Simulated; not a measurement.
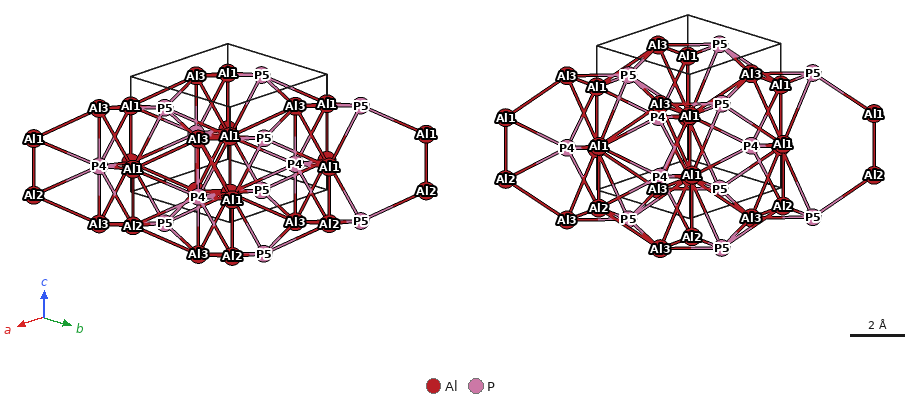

Two geometries of crystalline Al₃P₂ (a generated structure, set up in P-6m2), drawn at one scale. One is the start of a relaxation, the other its converged end. A ball-and-stick model of the cell of the calculation, repeated 2 × 2 × 1 with one cell outlined, seen from a free direction.

These are results of DFT PBE, scalar-relativistic, plane waves, PAW, not measurements. Settings: plane-wave cutoff 420 eV; k-point mesh 12 × 12 × 8; occupations gaussian; smearing width 0.1 eV; no spin polarisation; cell and atoms relaxed; force threshold 0.01 eV/Å; at most 80 steps.

Q: Which geometry has the lower energy?

A: The right one is the relaxed one. After 12 accepted moves (17 points after the start) the energy has fallen by 57.4 meV per atom. The largest force component goes from 0.29 to 0.001 eV/Å. The pressure goes from 3.25 to 0.00 GPa. The line search rejected the trial steps at points 11, 15 of the run, counted from 0. At 3 points the geometry stayed and the basis and grid were re-selected for the new cell (energy shift of 4.2 meV per atom at most each time). The largest moves relative to the cell, 0.21 Å, are those of Al1 and Al2. Al2 goes along +c. P stays in place. Cell: a = b 4.254 → 3.994 Å (−6.1 %), c 5.224 → 6.528 Å (+25.0 %). Volume +10.1 %. Among the contacts that change: Al1–Al2 2.660 → 3.735 Å, Al3–P4 2.612 → 3.264 Å, Al1–Al2 (another image) 2.564 → 2.793 Å, Al1–Al3 2.793 → 2.967 Å. Among the angles between lasting bonds that change: Al1–P4–Al2 55.1° → 62.4°, Al1–P4–Al1 100.3° → 95.6°. The space group stays P-6m2 (No. 187). Cost: 3.8 min on 1 thread of Intel(R) Xeon(R) Platinum 8488C (Sapphire Rapids), with other jobs on the host, peak memory 0.53 GiB.
